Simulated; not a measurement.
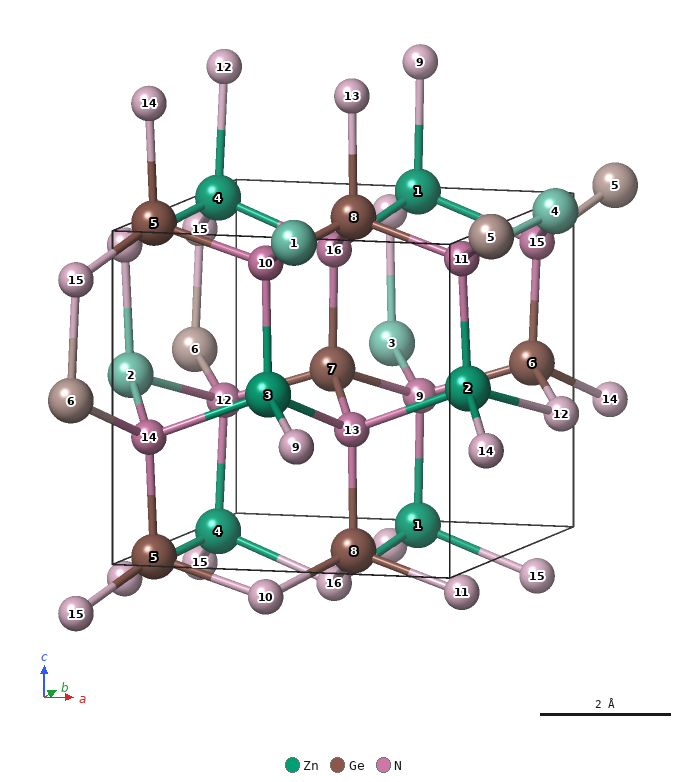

*The input geometry (ball-and-stick view of the cell of the calculation, seen slightly off an axis; neighbours outside the cell are drawn fainter; atoms are numbered from 1 in the order of the input). An atom can appear more than once, as a periodic image.*

Near neighbours in the periodic cell (some may lie outside the picture): Zn has 4 N at 2.02 to 2.04 Å; Ge has 4 N at 1.86 to 1.87 Å; N has 2 Ge at 1.86 to 1.87 Å and 2 Zn at 2.02 to 2.04 Å.

## Single-point calculation, with input and output: ZnGeN$_{2}$

System: ZnGeN$_{2}$ (16 atoms in the cell).
Method: DFT PBEsol, scalar-relativistic, plane waves, PAW, no spin polarisation.

The structure was built on a prototype by a generator; it need not be a known phase. Figures and captions count atoms from 1; the log counts them from 0 in places.

Input:
```yaml
crystal:
  lattice:
    - [5.4453429819, 0.0, 0.0]
    - [0.0, 6.4093405708, 0.0]
    - [0.0, 0.0, 5.187037615]
  atoms:
    - { symbol: Zn, position: [0.5840163333, 0.8753609343, 1.0071603592] }
    - { symbol: Zn, position: [0.9159836667, 0.3753609343, 0.5071603592] }
    - { symbol: Zn, position: [0.4159836667, 0.1246390657, 0.5071603592] }
    - { symbol: Zn, position: [0.0840163333, 0.6246390657, 1.0071603592] }
    - { symbol: Ge, position: [0.0772865907, 0.1254632384, 0.0074447393] }
    - { symbol: Ge, position: [0.9227134093, 0.8745367616, 0.5074447393] }
    - { symbol: Ge, position: [0.4227134093, 0.6254632384, 0.5074447393] }
    - { symbol: Ge, position: [0.5772865907, 0.3745367616, 0.0074447393] }
    - { symbol: "N", position: [0.5966743341, 0.8610418293, 0.3980623737] }
    - { symbol: "N", position: [0.4033256659, 0.1389581707, 0.8980623737] }
    - { symbol: "N", position: [0.9033256659, 0.3610418293, 0.8980623737] }
    - { symbol: "N", position: [0.0966743341, 0.6389581707, 0.3980623737] }
    - { symbol: "N", position: [0.5672351366, 0.3886278167, 0.3673325278] }
    - { symbol: "N", position: [0.0672351366, 0.1113721833, 0.3673325278] }
    - { symbol: "N", position: [0.9327648634, 0.8886278167, 0.8673325278] }
    - { symbol: "N", position: [0.4327648634, 0.6113721833, 0.8673325278] }
basis:
  ecutwfc: 420
kpoints:
  mp_grid: { grid: [6, 4, 6] }
  band_path:
    path:
      - [0.0, 0.0, 0.0]
      - [0.5, 0.0, 0.0]
      - [0.5, 0.5, 0.0]
      - [0.0, 0.5, 0.0]
      - [0.0, 0.0, 0.5]
      - [0.5, 0.0, 0.5]
      - [0.5, 0.5, 0.5]
      - [0.0, 0.5, 0.5]
    npoints: 1
hamiltonian:
  xc: pbesol
scf:
  occupations: { method: gaussian, width: 0.02 }
  n_extra_bands: 11
output:
  forces: true
  stress: true
  eigenvalues: true
  write_density: true
  write_potential: true
  elf: true
  volumetric_format: npy
```

Launch command:
```bash
dft run input.yaml --threads 4 --pin off --max-ram 10240MiB --backend cpu --events-out ev --progress --plain --runs-dir out
```

What the program printed:
```
scf.n_extra_bands = 11 over 72 filled bands (N_el = 144.0): the run solves 83 bands
Engine: dft, x86_64-unknown-linux-gnu
Pseudopotentials: kind: paw
Pseudopotential: Zn, paw, valence charge 12, recommended cutoff 420 eV (normal), Zn.paw
Pseudopotential: Ge, paw, valence charge 14, recommended cutoff 420 eV (normal), Ge.paw
Pseudopotential: N, paw, valence charge 5, recommended cutoff 420 eV (normal), N.paw
Functional definition: PBEsol
  exchange = pbesol_x
  correlation = pbesol_c
Crystal: 16 atoms, lattice volume = 181.033 Å³
Basis set: ecut = 420 eV, 3555 PW (Γ), exchange–correlation on 80×90×72 points (8 copies of the dense FFT grid, shifted against one another)
Bands: 83, of which v1, the nominal top of the filled ones, is band 72 counted from 1 (71 counted from 0)
Symmetry: 4 space group operations
Space group: Pna21 (ITA 33), of the structure as read, at distance tolerance 5.7e-5 Å
k-points: 48 of 144 (time reversal used)
Non-local potential: Zn, projectors of the file, l = 0: 2, l = 1: 2, l = 2: 3, l = 3: 1
Non-local potential: Ge, projectors of the file, l = 0: 2, l = 1: 2, l = 2: 3, l = 3: 1
Non-local potential: N, projectors of the file, l = 0: 2, l = 1: 2, l = 2: 1
PAW form: soft (Blöchl's): semilocal exchange-correlation on the pseudo side does not see the compensation charge
PAW frozen core: Zn, regenerated for the run's functional, and the local potential with it (the file was generated under x = pbe(κ = 0.804, μ = 0.2195149727645171), c = pbe(β = 0.06672455060314922))
PAW frozen core: Ge, regenerated for the run's functional, and the local potential with it (the file was generated under x = pbe(κ = 0.804, μ = 0.2195149727645171), c = pbe(β = 0.06672455060314922))
PAW frozen core: N, regenerated for the run's functional, and the local potential with it (the file was generated under x = pbe(κ = 0.804, μ = 0.2195149727645171), c = pbe(β = 0.06672455060314922))
PAW one-centre angular grid: Zn, 590 points (default); XC on 64 Gauss nodes
PAW one-centre angular grid: Ge, 590 points (default); XC on 64 Gauss nodes
PAW one-centre angular grid: N, 110 points (default); XC on 64 Gauss nodes
Initial density: superposition of atomic densities (neutral atoms: chi_scale 0, normalization atom), corrected by the library's trained network
Initial wavefunctions: pseudopotential atomic-orbital guess
Functional: x = pbesol(κ = 0.804, μ = 0.12345679012345678), c = pbesol(β = 0.046)
SCF iter   1: F=—  HF=-33170.318968 eV  |F-HF|=—  |Δ(HF+E_count)|=         —  Δρ=1.22e-2  dr2=2.57e-1  ethr=1.77e-3  ⟨swp⟩=6.3  Hψ=15779  notcnv=0  defer=2
preconditioner: auto → Resta (q_TF=auto, 2.626 Å⁻¹)  ε∞=5.0  [insulator: Δε(μ)=1.738 eV  Ē_g=16.460 eV  σ=0.020 eV  W_gap=1.00  n_scr=60 (ndim 8)  ℏωp=33.1 eV  f_vac=0.006  D(μ)=0.00/eV (n_scr^D=0)  ε∞_Penn≈5.0]
SCF iter   2: F=—  HF=-33170.240326 eV  |F-HF|=—  |Δ(HF+E_count)|=   7.86e-2  Δρ=1.86e-3  dr2=6.91e-3  ethr=1.79e-4  ⟨swp⟩=2.2  Hψ=7149  notcnv=0  defer=199
SCF iter   3: F=—  HF=-33170.238902 eV  |F-HF|=—  |Δ(HF+E_count)|=   1.42e-3  Δρ=1.15e-3  dr2=1.72e-3  ethr=4.80e-6  ⟨swp⟩=2.0  Hψ=7570  notcnv=0  defer=199
SCF iter   4: F=—  HF=-33170.238746 eV  |F-HF|=—  |Δ(HF+E_count)|=   1.56e-4  Δρ=5.04e-4  dr2=3.96e-4  ethr=1.20e-6  ⟨swp⟩=2.0  Hψ=5739  notcnv=0  defer=199
SCF iter   5: F=—  HF=-33170.238680 eV  |F-HF|=—  |Δ(HF+E_count)|=   6.61e-5  Δρ=1.26e-4  dr2=3.09e-5  ethr=2.75e-7  ⟨swp⟩=2.0  Hψ=5775  notcnv=0  defer=199
SCF iter   6: F=—  HF=-33170.238742 eV  |F-HF|=—  |Δ(HF+E_count)|=   6.17e-5  Δρ=8.96e-5  dr2=8.95e-6  ethr=2.15e-8  ⟨swp⟩=2.0  Hψ=6971  notcnv=0  defer=199
SCF iter   7: F=—  HF=-33170.238747 eV  |F-HF|=—  |Δ(HF+E_count)|=   5.40e-6  Δρ=1.43e-5  dr2=2.97e-7  ethr=6.21e-9  ⟨swp⟩=2.0  Hψ=5666  notcnv=0  defer=199
SCF iter   8: F=-33170.238747 eV  HF=-33170.238747 eV  |F-HF|=6.34e-9  |Δ(HF+E_count)|=   2.38e-7  Δρ=3.79e-6  dr2=2.83e-8  ethr=6.94e-11  ⟨swp⟩=13.0  Hψ=26481  notcnv=0
SCF 1 converged in 8 iterations: F = -33170.238747 eV  dr2 = 2.83e-8
  greatest PAW one-centre occupation: 0.999 electrons in one spin orbital (limit 2), on the Ge atom at site 6 (counted from 0), in its partial waves of l = 2
```

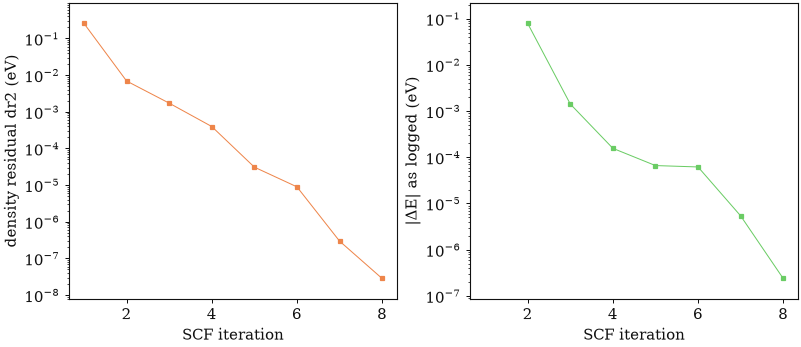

*Convergence of the self-consistent field: density residual dr2 and size of the energy change against the SCF iteration.*

The residual falls at every step.

```
NSCF: frozen V_eff on 8 k-points
SCF converged after 8 iterations
Free energy (F): -33170.238747 eV
Harris-Foulkes:  -33170.238747 eV  (|F-HF|=6.34e-9)
Internal energy: -33170.238747 eV  (E = F + TS)
E sigma→0 (E₀):  -33170.238747 eV
Fermi energy:    10.635814 eV
--- Per-component energies (eV) ---
  E_band       = -160.078535
  E_kinetic    = 2018.526537
  E_local      = -16633.655837  (includes V_loc(G=0)·N_el)
  E_nonlocal   = 4533.494136
  E_hartree    = 7011.658970
  E_xc         = -1318.566447
  E_vxc        = -1077.878170  (∫ρ·V_xc dr)
  E_paw        = -16080.093554  (= ΣΔE_a)
  E_vpaw       = -3023.894273  (= ΣTr[D̂ρ^β])
  E_aug_tail   = 0.000199  (compensation charges beyond the density's cutoff)
  E_ewald      = -12708.688707
  E_core_change = 7.085955  (= ΣΔE_core)
  E_smearing   = -0.000000  (= −TS)
  E_closure    = 0.000000  (closes the sum)
  Σ components = -33170.238747   (vs F -33170.238747, Δ=0.00e0)
--- Forces (eV/Å), atoms counted from 1 ---
  atom   1  Zn     0.00055007    -0.00178499    -0.00133617
  atom   2  Zn    -0.00055007    -0.00178499    -0.00133617
  atom   3  Zn    -0.00055007     0.00178499    -0.00133617
  atom   4  Zn     0.00055007     0.00178499    -0.00133617
  atom   5  Ge    -0.00355534    -0.00335419    -0.00134884
  atom   6  Ge     0.00355534     0.00335419    -0.00134884
  atom   7  Ge     0.00355534    -0.00335419    -0.00134884
  atom   8  Ge    -0.00355534     0.00335419    -0.00134884
  atom   9  N     -0.00180693     0.00209221    -0.00089731
  atom  10  N      0.00180693    -0.00209221    -0.00089731
  atom  11  N      0.00180693     0.00209221    -0.00089731
  atom  12  N     -0.00180693    -0.00209221    -0.00089731
  atom  13  N      0.00035292    -0.00084077     0.00357714
  atom  14  N      0.00035292     0.00084077     0.00357714
  atom  15  N     -0.00035292    -0.00084077     0.00357714
  atom  16  N     -0.00035292     0.00084077     0.00357714
  max |Σ_I F_I| component: 2.07e-5 eV/Å
--- Stress (GPa, compression-positive) ---
        0.031332       0.000000       0.000000
        0.000000       0.001739       0.000000
        0.000000       0.000000       0.029629
  P = ⅓ Tr σ = 0.0209 GPa (0.209 kbar)
--- Band table (eV; the first three rows and the last of 48) ---
  k-point 0: bands = ["-14.2769", "-14.2751", "-14.2670", "-14.2570", "-14.2549", "-14.2232", "-14.2187", "-14.1860", "-14.1837", "-14.1765", "-14.1713", "-14.1698", "-14.1308", "-14.1171", "-14.1146", "-14.1018", "-14.1007", "-14.1004", "-14.0927", "-14.0865", "-7.0557", "-5.4085", "-5.3505", "-4.0936", "-4.0875", "-3.8171", "-3.6792", "-3.6708", "0.6085", "1.7486", "2.4376", "3.4220", "3.5825", "3.6052", "3.7268", "3.8531", "3.9953", "4.1549", "4.2179", "4.2483", "4.2488", "4.3408", "4.4084", "4.4429", "4.4918", "4.4987", "4.5414", "4.5556", "4.5912", "4.7110", "4.7377", "4.7762", "5.0930", "5.2838", "5.4785", "5.5017", "5.5212", "5.9523", "6.4493", "6.5549", "6.5570", "7.2632", "7.7644", "7.7699", "7.7836", "7.9666", "8.9657", "9.0213", "9.1961", "9.6312", "9.6705", "9.7282", "11.5434", "13.9089", "14.6603", "14.9482", "15.3376", "15.3586", "15.4210", "16.1323", "16.2486", "16.9642", "17.4182"]
  k-point 1: bands = ["-14.2746", "-14.2738", "-14.2674", "-14.2571", "-14.2548", "-14.2235", "-14.2202", "-14.1862", "-14.1841", "-14.1762", "-14.1718", "-14.1706", "-14.1284", "-14.1156", "-14.1136", "-14.1032", "-14.1013", "-14.1003", "-14.0936", "-14.0872", "-6.9554", "-5.4466", "-5.3185", "-4.1515", "-4.0589", "-3.8474", "-3.8078", "-3.7212", "0.6517", "1.9708", "2.1859", "3.2484", "3.4573", "3.5959", "3.6259", "4.0118", "4.0291", "4.1629", "4.1863", "4.2088", "4.2485", "4.4256", "4.4282", "4.4706", "4.5111", "4.5568", "4.5662", "4.5979", "4.6832", "4.7259", "4.7557", "4.8419", "4.9773", "5.2516", "5.4386", "5.5135", "5.6978", "5.8072", "6.2479", "6.6100", "7.2149", "7.3345", "7.5879", "7.8016", "8.0301", "8.3223", "8.8463", "8.8935", "9.1167", "9.1815", "9.6060", "9.6692", "12.1936", "13.9235", "14.1108", "14.6614", "15.5157", "15.6323", "15.6373", "15.8218", "16.5480", "16.9164", "17.4006"]
  k-point 2: bands = ["-14.2731", "-14.2688", "-14.2656", "-14.2575", "-14.2540", "-14.2349", "-14.2124", "-14.1930", "-14.1802", "-14.1755", "-14.1730", "-14.1728", "-14.1222", "-14.1117", "-14.1113", "-14.1072", "-14.1038", "-14.1014", "-14.0942", "-14.0893", "-6.6671", "-5.7710", "-5.0589", "-4.2150", "-4.1669", "-3.9873", "-3.8602", "-3.8474", "0.8317", "1.6799", "2.3610", "2.8120", "3.5393", "3.5422", "3.5664", "3.8940", "4.1409", "4.1595", "4.1950", "4.2138", "4.2962", "4.3679", "4.4374", "4.4469", "4.5426", "4.5576", "4.6087", "4.7207", "4.7598", "4.7868", "4.8899", "4.9059", "4.9600", "5.2503", "5.3257", "5.7854", "6.0250", "6.0650", "6.1104", "6.7856", "7.2016", "7.4200", "7.6680", "8.0793", "8.1623", "8.1908", "8.6602", "8.7317", "9.2051", "9.3000", "9.4257", "9.5239", "13.1282", "13.6289", "13.8833", "14.5293", "15.2383", "15.4405", "15.6492", "15.7017", "16.8224", "17.0406", "17.1628"]
  k-point 47: bands = ["-14.2750", "-14.2750", "-14.2666", "-14.2666", "-14.2244", "-14.2244", "-14.2218", "-14.2218", "-14.1781", "-14.1781", "-14.1629", "-14.1629", "-14.1199", "-14.1199", "-14.1143", "-14.1143", "-14.0948", "-14.0948", "-14.0919", "-14.0919", "-5.4603", "-5.4603", "-5.4323", "-5.4323", "-4.1741", "-4.1741", "-4.1545", "-4.1545", "1.9327", "1.9327", "2.2778", "2.2778", "3.5162", "3.5162", "3.7961", "3.7961", "4.1428", "4.1428", "4.1706", "4.1706", "4.4381", "4.4381", "4.5229", "4.5229", "4.5468", "4.5468", "4.7195", "4.7195", "4.9526", "4.9526", "5.0003", "5.0003", "5.4400", "5.4400", "5.5603", "5.5603", "6.5509", "6.5509", "6.6670", "6.6670", "7.3575", "7.3575", "7.3743", "7.3743", "8.0021", "8.0021", "8.3822", "8.3822", "8.7036", "8.7036", "8.8645", "8.8645", "14.5251", "14.5251", "14.7776", "14.7776", "15.0673", "15.0673", "15.1987", "15.1987", "16.7422", "16.7422", "16.7743"]
```

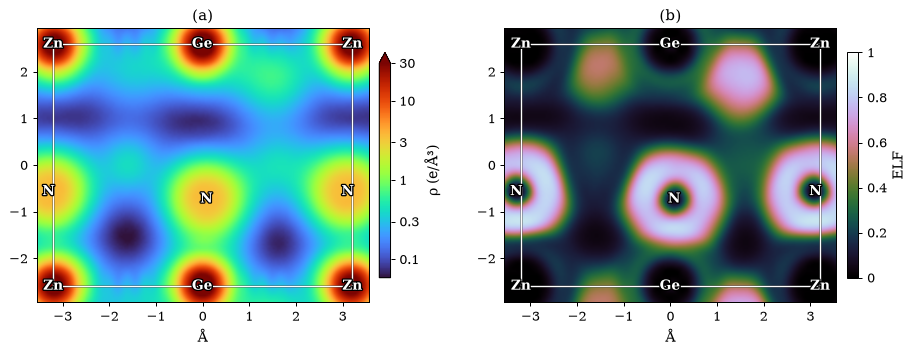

*(a) valence charge density (pseudo); (b) ELF on the (100) plane of the conventional cell.*

Ge–N (1.87 Å): ρ is about 0.99 e/Å³ halfway; the ELF is about 0.60 at the midpoint. Zn–N (2.03 Å): ρ is about 0.62 e/Å³ halfway; the ELF is about 0.35 at the midpoint. Away from the nuclei the density in this plane falls to 0.06 e/Å³ at its lowest. In a PAW calculation such maps are meaningful between the atoms, not at the nuclei.

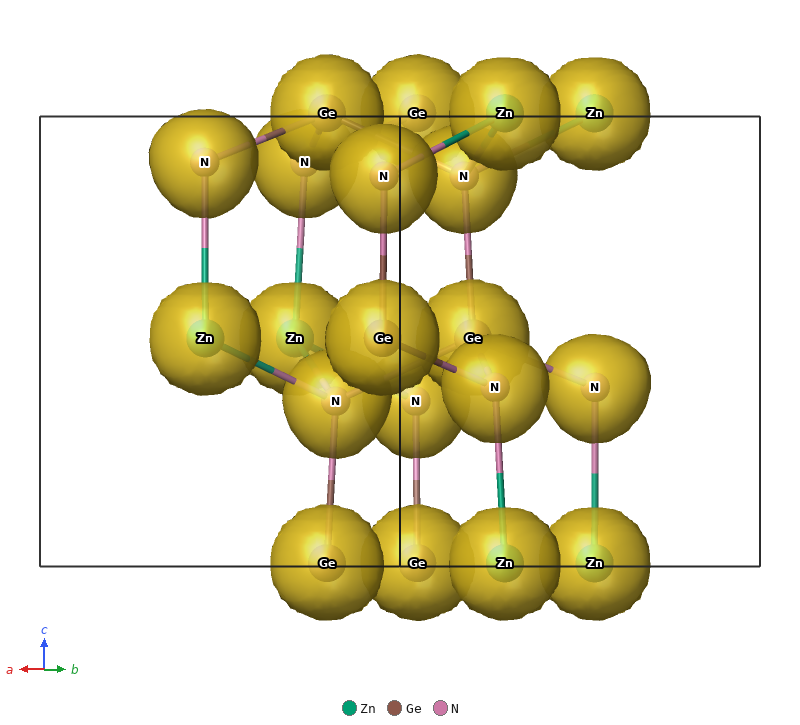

*Isosurface of the valence pseudo-density at 1.5 e/Å³ (yellow), seen along [110]. Sticks mark near contacts. The outline is the cell set on symmetry axes.*

At this value the density breaks into separate islands; it holds about 60 % of the electrons treated as valence (semicore included). It is pinched off along the Ge–N (1.86 Å) and Zn–N (2.02 Å) contacts. On the grid the lowest density along these lines, outside the cores, is 0.94 e/Å³ (Ge–N, 1.86 Å) and 0.6 e/Å³ (Zn–N, 2.02 Å).

Summary:

```json
{"quantity": "outcome", "value": "converged"}
{"quantity": "space group (tolerance 0.01 Å)", "value": "Pna2₁ (33)"}
{"quantity": "electrons treated", "value": "144"}
{"quantity": "free energy", "value": "−33170.2387 eV"}
{"quantity": "Fermi energy", "value": "10.636 eV"}
{"quantity": "gap on the k-point mesh", "value": "1.82 eV"}
{"quantity": "gap on the band path", "value": "1.82 eV"}
{"quantity": "pressure", "value": "0.02 GPa"}
{"quantity": "largest force (length of the vector)", "value": "0.005 eV/Å"}
{"quantity": "hardware", "value": "4 threads of AMD EPYC (Zen 3), 189 GiB of memory available, shared host"}
{"quantity": "wall time", "value": "55 s (CPU time 3.5 min)"}
{"quantity": "peak memory", "value": "0.95 GiB"}
```
